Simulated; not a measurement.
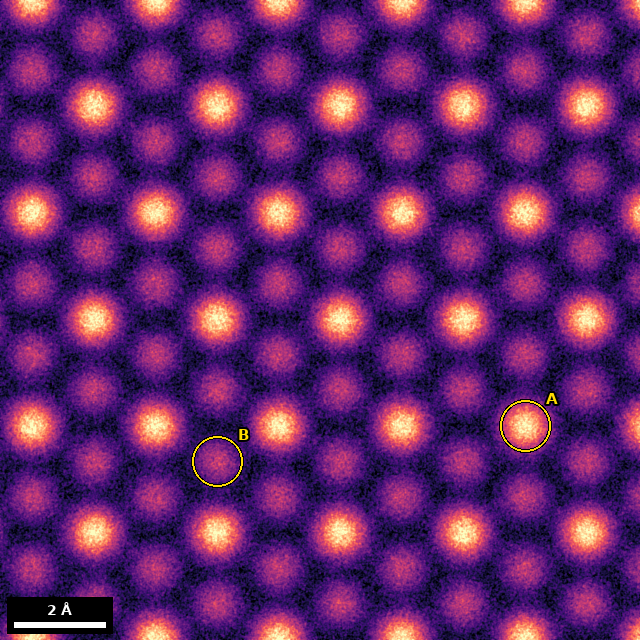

Z-contrast image of Si (P6_3/mmc, No. 194) along [001]. The image is simulated as a sum over atoms of Z^1.7, blurred by a 0.93 Å probe (no channelling). The probe carries 25 % of its weight in a tail 2.5 times as wide. The display is stretched by a gamma of 0.8; percentages refer to the linear signal. Shot noise was added. Atomic positions: the end point of a relaxation with DFT, PBEsol, plane waves (420 eV) with PAW, scalar-relativistic; the starting structure was generated, so it need not be a known form of this composition.

```cif
data_structure
_symmetry_space_group_name_H-M 'P6_3/mmc'
_symmetry_Int_Tables_number 194
_cell_length_a 2.6943
_cell_length_b 2.6943
_cell_length_c 8.9318
_cell_angle_alpha 90.000
_cell_angle_beta 90.000
_cell_angle_gamma 120.000
_cell_volume 56.15
loop_
_atom_site_label
_atom_site_type_symbol
_atom_site_symmetry_multiplicity
_atom_site_Wyckoff_symbol
_atom_site_fract_x
_atom_site_fract_y
_atom_site_fract_z
_atom_site_occupancy
Si1 Si 2 a 0.00000 0.00000 0.00000 1
Si2 Si 2 c 0.33333 0.66667 0.25000 1
```

### Assign the marked columns.

A: Si (2 Si per 8.93 Å along the beam; the brightest kind). B: Si (1 Si per 8.93 Å along the beam; about 40 % of the brightest peak). Brightness is counted from the darkest point of the image.

Run time: the PBEsol relaxation behind this (4 atoms in its input) took 13 s of wall time on 2 threads of Arm Neoverse N1. The host was shared, and the program was a development build.
